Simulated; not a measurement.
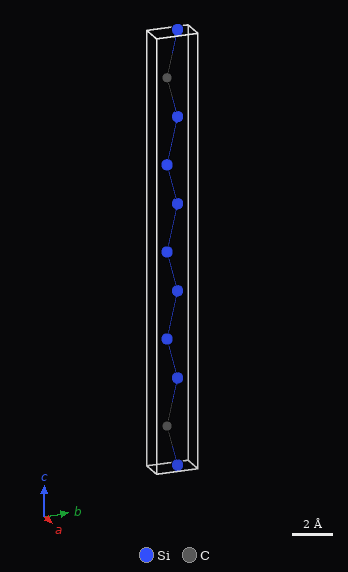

This is the input geometry for a relaxation of solid Si$_{4}$C (a generated structure, set up in P-6m2) (coarse preliminary run). A ball-and-stick model of the cell of the calculation, seen slightly off an axis.

Level of theory: DFT PBE, scalar-relativistic, plane waves, PAW.

Input
```yaml
crystal:
  lattice:
    - [2.7564211, 0.0, 0.0]
    - [-1.37821055, 2.38713069, 0.0]
    - [0.0, 0.0, 22.37049985]
  atoms:
    - { symbol: Si, position: [0.33333333, 0.66666667, 0.0] }
    - { symbol: Si, position: [0.33333333, 0.66666667, 0.2] }
    - { symbol: Si, position: [0.33333333, 0.66666667, 0.4] }
    - { symbol: Si, position: [0.33333333, 0.66666667, 0.6] }
    - { symbol: Si, position: [0.33333333, 0.66666667, 0.8] }
    - { symbol: Si, position: [0.66666667, 0.33333333, 0.3] }
    - { symbol: Si, position: [0.66666667, 0.33333333, 0.5] }
    - { symbol: Si, position: [0.66666667, 0.33333333, 0.7] }
    - { symbol: C, position: [0.66666667, 0.33333333, 0.1] }
    - { symbol: C, position: [0.66666667, 0.33333333, 0.9] }
basis:
  ecutwfc: 420
kpoints:
  mp_grid: { grid: [6, 6, 1] }
hamiltonian:
  xc: pbe
scf:
  occupations: { method: gaussian, width: 0.1 }
  lower_state_search: "off"
output:
  forces: true
  stress: true
  eigenvalues: true
relax:
  adjacent_minimum: "off"
  f_tol: 0.04
  max_steps: 70
  cell: { stress_tol: 0.4 }
```

Command:
```bash
dft run input.yaml --threads 1 --pin off --max-ram 2560MiB --backend cpu --events-out ev --progress --plain --runs-dir out
```

> Where does the relaxation end?

The largest moves relative to the cell, 0.91 Å, are those of Si2 and Si5. Si5 goes along +c. Largest moves by element: Si 0.91 Å, C 0.16 Å. Cell: a = b 2.756 → 2.938 Å (+6.6 %), c 22.370 → 17.034 Å (−23.9 %). Volume −13.5 %. Some distances before and after: Si1–Si2 4.474 → 2.494 Å, Si2–C9 2.745 → 1.945 Å, Si1–C10 2.745 → 2.292 Å, Si1–Si1 2.756 → 2.938 Å. Bond angles that change, for instance: Si6–Si3–Si7 109.1° → 98.2°, Si3–Si7–Si4 109.1° → 98.9°, Si3–Si6–Si3 60.3° → 69.7°. The space group stays P-6m2 (No. 187). The energy falls by 814 meV per atom in 17 accepted moves (19 points after the start). The largest force component goes from 1.5 to 0.013 eV/Å. Pressure: −9.63 GPa at the start and 0.05 GPa at the end. At 2 points the geometry stayed and the basis and grid were re-selected for the new cell (energy shift of 0.8 meV per atom at most each time).

Final geometry:

```
CELL_PARAMETERS angstrom
2.93773 0.00000 0.00000
-1.46887 2.54415 0.00000
0.00000 0.00000 17.03407
ATOMIC_POSITIONS crystal
Si 0.33333 0.66667 0.00000
Si 0.33333 0.66667 0.14640
Si 0.33333 0.66667 0.38361
Si 0.33333 0.66667 0.61639
Si 0.33333 0.66667 0.85360
Si 0.66667 0.33333 0.27010
Si 0.66667 0.33333 0.50000
Si 0.66667 0.33333 0.72990
C 0.66667 0.33333 0.09050
C 0.66667 0.33333 0.90950
```

After the run, drawn alike:

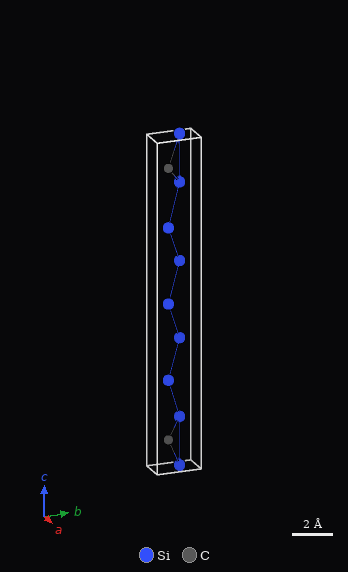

Limits of the set-up: the k-point mesh may be coarse for a cell with partly filled bands.

The PBE cell relaxation behind this (10 atoms in its input) took 43 s (wall time) on one thread of Intel Xeon Platinum 8488C (Sapphire Rapids), with a peak memory of 0.41 GiB. The host was shared, so the time is rough. The program was a development build.
